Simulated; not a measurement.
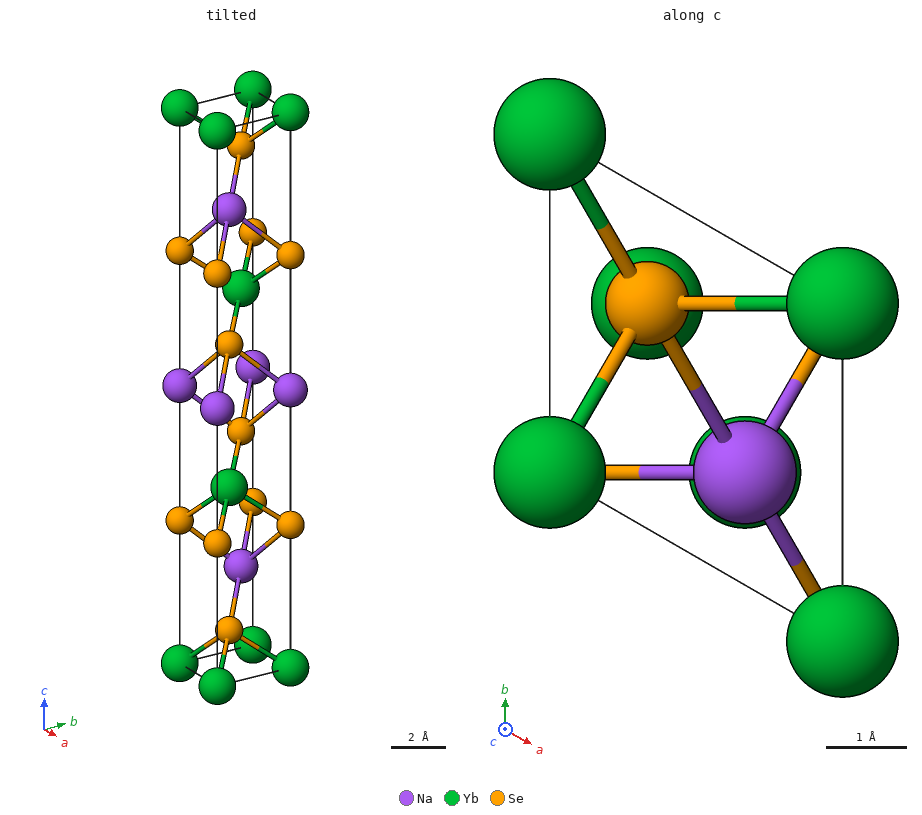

Shown here is a ball-and-stick view of the crystal, taken slightly off an axis and along the c axis. The frame is the conventional unit cell; atoms at its boundary are shown with their periodic copies.

Treated as bonds: Na–Se up to 3.72 Å, Se–Yb up to 3.70 Å (cut-off distances).

**Read off the composition.**

NaYbSe2. The cell holds 3 Na, 3 Yb, 6 Se, counting shared atoms by their share.

**State the lattice type.**

Rhombohedral (trigonal R) lattice; the crystal system is trigonal.

**Give the space group.**

R-3m (No. 166), with Na on 3b, Yb on 3a and Se on 6c.

**What is the name of this structure type?**

Α-NaFeO₂ type.

The structure comes from a structure type known for this compound. The cell was then strained or its atoms displaced on purpose. It was set up as input for a calculation with the program.
